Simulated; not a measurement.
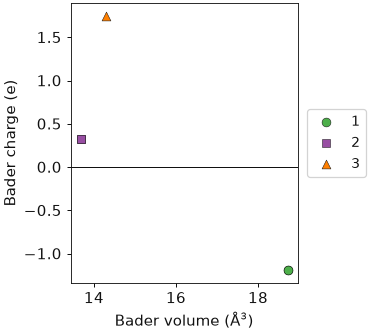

Bader charges of the atoms (positive: electrons lost), against the volumes of their basins.

Structure: LuSi$_{2}$Rh$_{2}$, space group I4/mmm (No. 139), 5 atoms in the cell, a structure borrowed from another compound.

Computed with an electronic-structure code: DFT with r2SCAN, PAW plane waves, no spin polarisation, 9×9×9 k mesh, 500 eV cutoff.

**Which number is which element?**

1 is Rh; 2 is Si; 3 is Lu. The Bader charges are Lu +1.75 e, Si +0.32 e and Rh −1.19 e.

The structure was built from a prototype or by substitution, so it need not be a known phase. The atoms aren't at rest in this cell (largest force 0.9 eV/Å), so the relaxed material can differ. Spin-orbit coupling is left out, which matters for Lu.

Run time: the run behind this (5 atoms in its input) took 51 s (wall time) on one thread (processor not recorded). The program was a development build.
